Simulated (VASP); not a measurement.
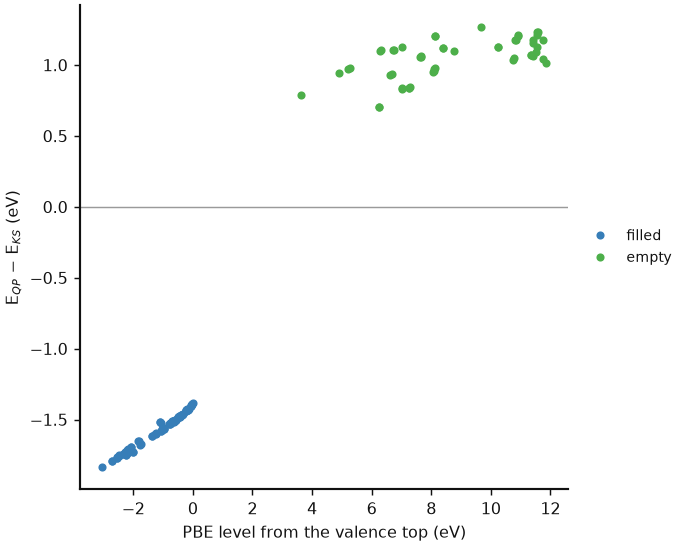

Quasiparticle corrections against the Kohn-Sham levels, at the k points for which they were computed.

System: MgO, space group I-4m2, 2 atoms in the cell, zincblende type, epitaxial (xy) strain +0.5%.

Method: G0W0 (first step of an eigenvalue-self-consistent GW0 run) on PBE, plane waves, PAW, 6×6×6 k mesh, 500 eV cutoff, Gaussian smearing of 0.01 eV (VASP).

Question: What are the Kohn-Sham and quasiparticle gaps on the mesh?

Answer: The gap on the mesh goes from 3.62 eV in PBE to 5.79 eV, an opening of 2.18 eV before rounding.

Question: How is the correction shared between the two band edges?

Answer: The valence top moves by −1.39 eV and the conduction bottom by +0.79 eV.

These values hold for 99 empty bands and a screening cutoff of 150 eV on this mesh, not for the basis limit.
